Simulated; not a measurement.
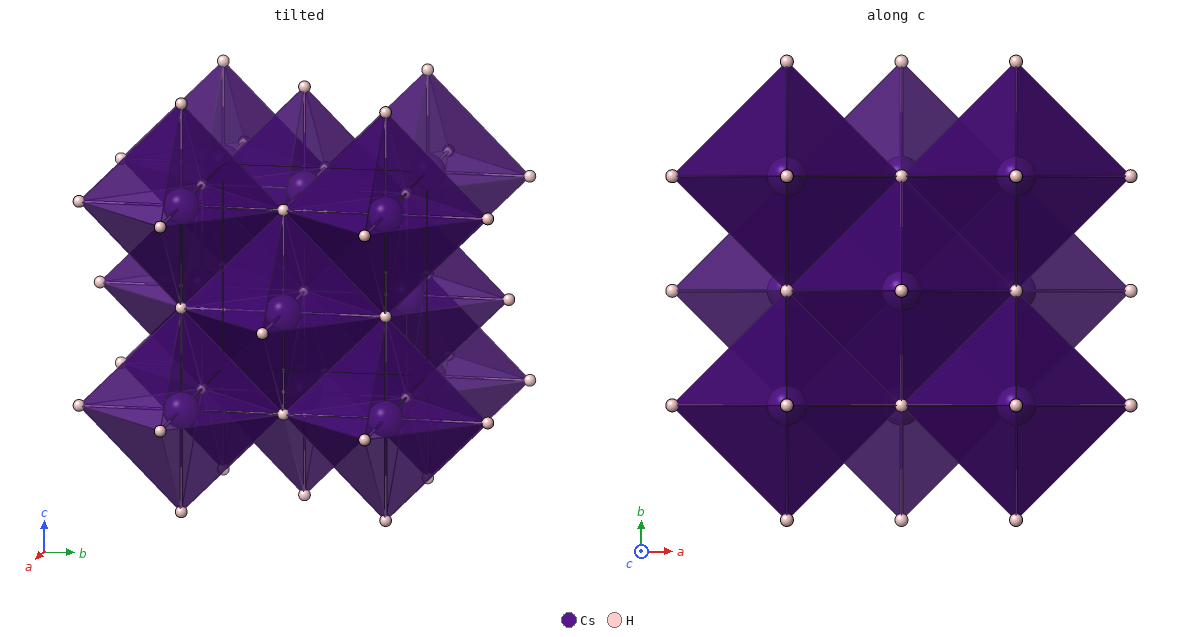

We look at a polyhedral model of the crystal slightly off an axis and along the c axis. One conventional unit cell is framed, with atoms on its boundary repeated. Some neighbours outside the box are added.

CsH, rock salt (NaCl type), space group Fm-3m (No. 225), a = 6.315 Å, b = 6.315 Å, c = 6.315 Å, α = 90.00°, β = 90.00°, γ = 90.00°. Its origin is a structure type filled with these elements by a generator (whether the compound takes this form wasn't checked). The cell was then strained or its atoms displaced on purpose. A calculation with the program used it as input.

This one geometry was computed with an electronic-structure code (DFT, plane waves, PAW) at three levels of theory: PBE, r2SCAN and HSE06. It was relaxed with r2SCAN and then strained.

How does the band gap change with the level of theory?

Answer. PBE: a gap of 2.30 eV, direct; r2SCAN: a gap of 2.65 eV, direct; HSE06: a gap of 3.23 eV, direct.

Collect the results in a table.

Answer.
| level | cutoff (eV) | k-mesh of the run's cell | gap (eV) | pressure (GPa) |
| --- | --- | --- | --- | --- |
| PBE | 420 | 8×8×8 | 2.30 | 0.6 |
| r2SCAN | 500 | 8×8×8 | 2.65 | 0.3 |
| HSE06 | 420 | 6×6×6 | 3.23 | 0.4 |

Gaps are taken on the k-mesh, the band path or extra points of each run.

Wall times with 2 atoms in the input: PBE single point, 1.5 s; r2SCAN single point, 4.4 s; HSE06 single point, 1.8 min. They ran on 2 threads of Arm Neoverse N1. The times give a sense of scale, and aren't a controlled comparison. The hosts were shared with other jobs. The program was a development build.
